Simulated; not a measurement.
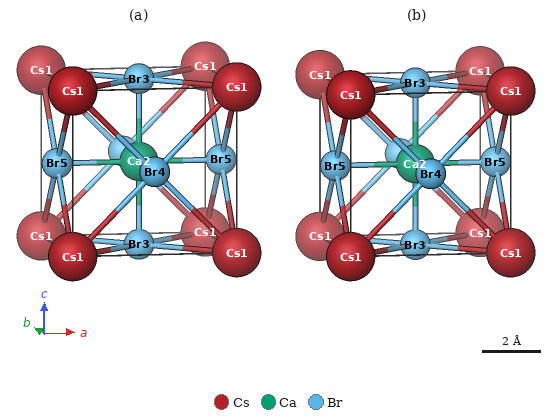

The structure of a crystal of CsCaBr₃ (built on the cubic perovskite type) before (left) and after (right) a relaxation, at one scale.

A ball-and-stick model of the cell of the calculation, seen slightly off an axis.

All numbers below come from DFT, PBEsol, plane waves, PAW.

The input:
```yaml
crystal:
  lattice:
    - [5.77819688, 0.0, 0.0]
    - [0.0, 5.77819688, 0.0]
    - [0.0, 0.0, 5.77819688]
  atoms:
    - { symbol: Cs, position: [0.0, 0.0, 0.0] }
    - { symbol: Ca, position: [0.5, 0.5, 0.5] }
    - { symbol: Br, position: [0.5, 0.5, 0.0] }
    - { symbol: Br, position: [0.5, 0.0, 0.5] }
    - { symbol: Br, position: [0.0, 0.5, 0.5] }
kpoints:
  mp_grid: { grid: [4, 4, 4] }
hamiltonian:
  xc: pbesol
scf:
  occupations: { method: fermi_dirac, width: 0.03 }
relax:
  f_tol: 0.01
  cell: {}
  max_steps: 120
output:
  write_density: true
  write_potential: true
  elf: true
  volumetric_format: npy
```

Command:
```bash
dft run input.yaml --threads 2 --pin off --max-ram 29491MiB --backend cpu --events-out ev --progress --plain --runs-dir out
```

Question: Describe what moved and what it gained.

Answer: After 3 accepted moves (4 points after the start) the energy has fallen by 12.3 meV per atom. All forces vanish by symmetry, so only the cell relaxes. The pressure goes from −1.36 to −0.01 GPa. At 1 point the geometry stayed and the basis and grid were re-selected for the new cell (energy shift of 0.1 meV per atom at most each time). No atom moves by more than 0.005 Å relative to the cell. The volume changes by −7.0 %, with a = b = c 5.778 → 5.641 Å (−2.4 %). Near-neighbour distances that change, for instance: Cs1–Br3 4.086 → 3.989 Å, Ca2–Br3 2.889 → 2.820 Å. The space group stays Pm-3m (No. 221).

The PBEsol relaxation behind this (5 atoms in its input) took 5.4 s (wall time) on 2 threads of AMD EPYC 7R13 (Zen 3), with a peak memory of 0.6 GiB. The host was shared, and the program was a development build.
